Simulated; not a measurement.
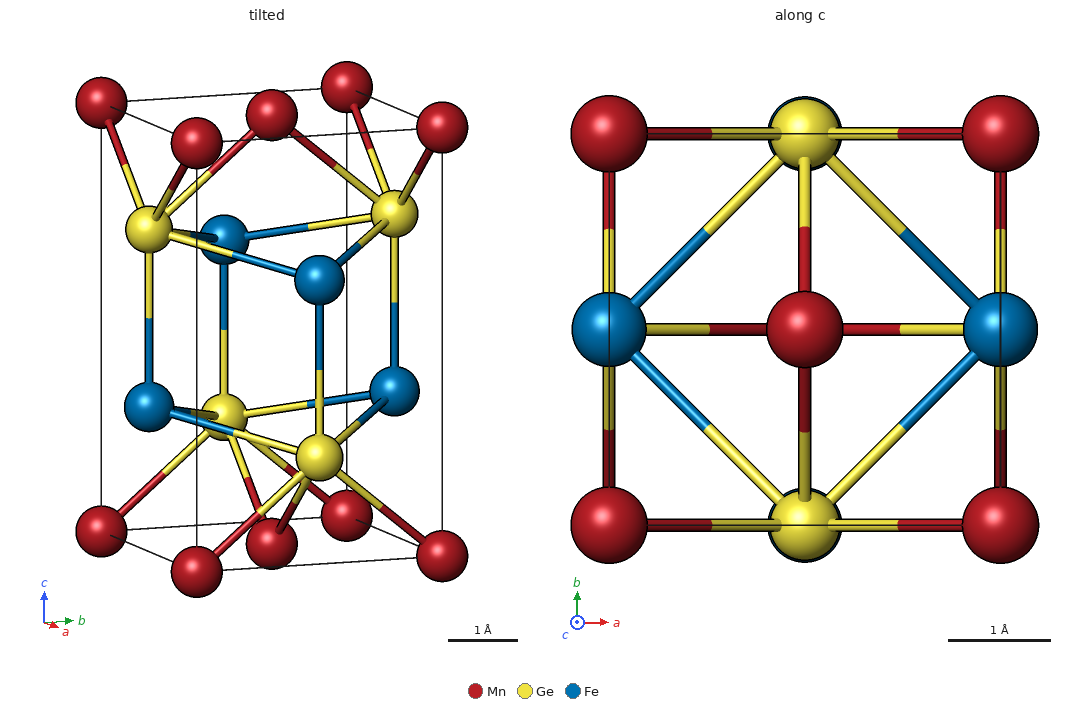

Figure: ball-and-stick view slightly off an axis and along the c axis. The outline marks the conventional unit cell. Cell: a = 3.85 Å, b = 3.85 Å, c = 6.36 Å, α = 90.00°, β = 90.00°, γ = 90.00°.

About the cell: it is a generated cell, made by putting these elements into a known structure type (the compound may or may not exist in this form), and it is unrelaxed. It was the input of a calculation with the program.

**Describe the crystal.**

The stoichiometry is MnFeGe. The structure has P4/nmm (No. 129) symmetry and a primitive tetragonal lattice. Its structure type: PbFCl type. The cell comprises 2 formula units: 2 Mn, 2 Fe, 2 Ge. Mn is coordinated by four Ge in a distorted tetrahedral arrangement at about 2.5 Å. Ge is coordinated by five Fe and four Mn (about 2.6 to 2.8 Å to Fe, 2.5 Å to Mn). Fe is linked to five Ge at about 2.6 to 2.8 Å. Some metal-metal contacts may not be counted. The bonds build a three-dimensional framework.

Level of theory and settings: unnamed code, DFT, PAW plane waves, PBE, cutoff 420 eV, a 5×5×3 mesh of k-points, Fermi-Dirac smearing of 0.1 eV, spinor wavefunctions.

**Which atoms carry magnetic moments in this run, and how do they order?**

The state reached is ferromagnetic. Sizes: Mn 2.3 μB and Fe 2.7 μB; net moment 10.1 μB in the run's cell of 6 atoms.

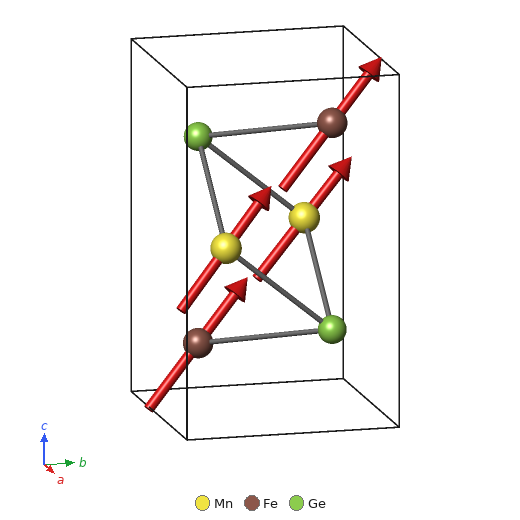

Site moments above 0.25 μB as arrows, small induced ones on non-metal atoms left out (red along the largest or up, blue against, purple across). The run's cell of 6 atoms is drawn, so axes and origin can differ from the first picture.

**What does the calculation say: metal or gapped?**

No gap: in this calculation bands cross the Fermi level.

**How are the electrons shared out in a Bader analysis?**

Mn +0.26 e; Fe +0.38 e; Ge -0.64 e.

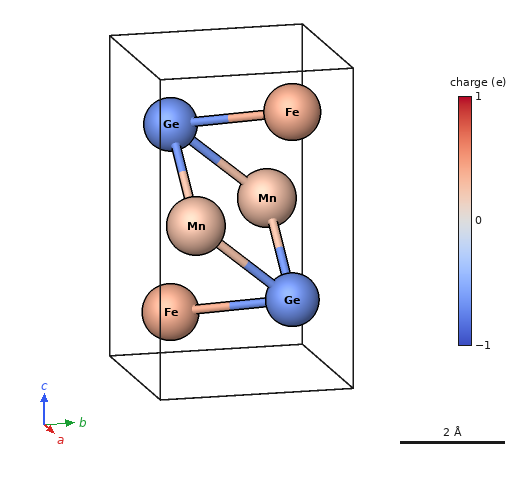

The atoms coloured by those charges. The run's cell of 6 atoms is drawn, so axes and origin can differ from the first picture.

**Do the forces and the stress vanish for this geometry?**

No. The largest force is 1.00 eV/Å, on Ge. The pressure is -12.6 GPa, so the cell would contract.

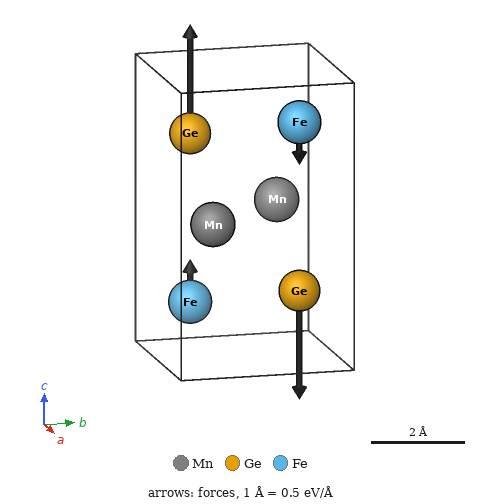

The forces as arrows. The run's cell of 6 atoms is drawn, so axes and origin can differ from the first picture.

Timing: the run behind this (6 atoms in its input) took 72 s of wall time on 2 threads (processor not recorded). The program was a development build.
